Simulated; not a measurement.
## Electronic structure of CoP in real space

The calculation's input:

```
crystal:
  lattice:
    - [0.0, 2.31079, 2.31079]
    - [2.31079, 0.0, 2.31079]
    - [2.31079, 2.31079, 0.0]
  atoms:
    - { symbol: Co, position: [0.5, 0.5, 0.5], spin: 2.0 }
    - { symbol: P, position: [0.0, 0.0, 0.0] }
hamiltonian:
  xc: { exchange: r2scan, correlation: r2scan, exx: { coeff: 0.1 } }
  pseudopotentials: { kind: paw }
magnetization:
  spin_polarized: true
kpoints:
  mp_grid: { grid: [6, 6, 6] }
scf:
  occupations: { method: fermi_dirac, width: 0.05 }
output:
  forces: true
  stress: true
  eigenvalues: true
  write_density: true
  write_potential: true
  elf: true
  volumetric_format: npy
```

Launched as:

```sh
dft run input.yaml --threads 2 --pin off --max-ram 5632MiB --backend cpu --events-out ev --progress --plain --runs-dir out
```

Below, planes, directions and counts refer to the conventional cell (a = 4.62 Å, b = 4.62 Å, c = 4.62 Å, α = 90.00°, β = 90.00°, γ = 90.00°).

Space group Fm-3m; a generated structure, not necessarily the stable one; the program warned that a starting moment wasn't kept; spin-polarised.

Computed with Kohn-Sham DFT of a periodic cell, r2SCAN0 form with a typed share of exact exchange, built-in PAW.

Core electrons are frozen (PAW), and the valence fields are smoothed inside the atomic spheres.

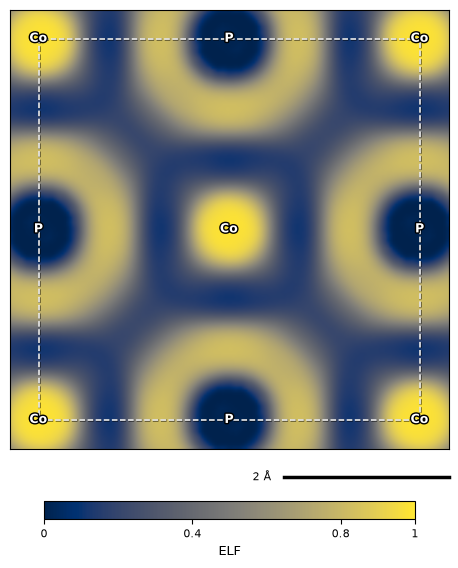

Figure 1. ELF on the (010) plane of the conventional cell.

Question: Read the bonding off the picture.

Answer: The section cuts through Co and P sites.
Co–P (2.31 Å): the ELF peaks at about 0.85 in the valence shell of P, 0.8 Å from its nucleus, and is about 0.55 at the midpoint.
The features right at Co lie inside the PAW spheres, where the map follows smoothed inner orbitals and isn't to be read closely.

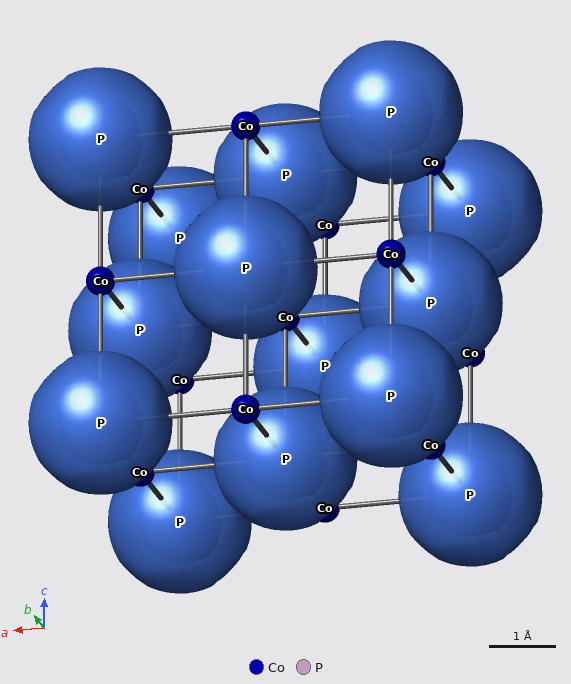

Figure 2. Isosurface of the ELF at 0.65 (blue), seen at an oblique angle. Only the valence region is drawn (cores and ρ < 0.01 e/Å³ removed). Sticks mark near contacts.

Question: What do the ELF domains correspond to?

Answer: The surface consists of four regions wrapped around P (the valence shell of each), counted in one cell of 8 atoms. Regions shared between cells count once.

Question: Does the calculation give a band gap?

Answer: It has no gap at the Fermi level at this level of theory.

Time and hardware: the run behind this (2 atoms in its input) took 50 s of wall time on 2 threads of Intel Xeon Platinum 8259CL (Skylake/Cascade Lake), with a peak memory of 1.2 GiB. The host was shared, and the program was a development build.
